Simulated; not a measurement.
System NaCl (space group P6_3/mmc, No. 194); source of the atomic positions: the geometry relaxed with the program, DFT PBE+D3(BJ), scalar-relativistic, plane waves, PAW; the starting structure was generated, so it need not be a known form of this composition.

```cif
data_structure
_symmetry_space_group_name_H-M 'P6_3/mmc'
_symmetry_Int_Tables_number 194
_cell_length_a 4.4837
_cell_length_b 4.4837
_cell_length_c 7.8375
_cell_angle_alpha 90.000
_cell_angle_beta 90.000
_cell_angle_gamma 120.000
_cell_volume 136.45
loop_
_atom_site_label
_atom_site_type_symbol
_atom_site_symmetry_multiplicity
_atom_site_Wyckoff_symbol
_atom_site_fract_x
_atom_site_fract_y
_atom_site_fract_z
_atom_site_occupancy
Na1 Na 2 c 0.66667 0.33333 0.75000 1
Cl1 Cl 2 b 0.00000 0.00000 0.75000 1
```

Describe how the polyhedra about Na are linked (bonds: Cl–Na below 2.9 Å).

Na: NaCl3 triangle, sharing corners with six neighbours.

They form layers of corner-sharing triangles parallel to (001).

Centre to centre across a shared corner: 4.48 Å.

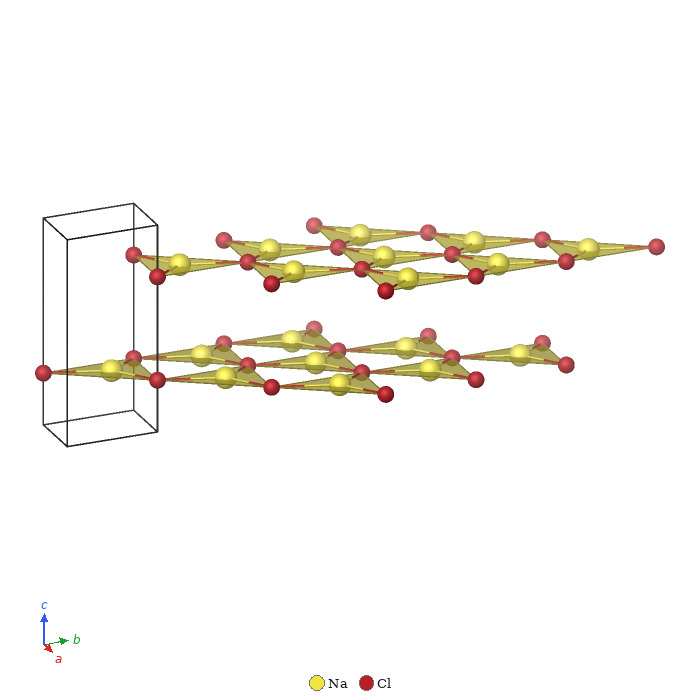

Polyhedra are drawn about Na (bonds: Cl–Na below 2.9 Å); other atoms are plain spheres.

Cost: the PBE+D3(BJ) cell relaxation behind this (4 atoms in its input) took 8.8 s of wall time on one thread of Intel Xeon Platinum 8488C (Sapphire Rapids), with a peak memory of 0.44 GiB. The host was shared, so the time is rough. The program was a development build.
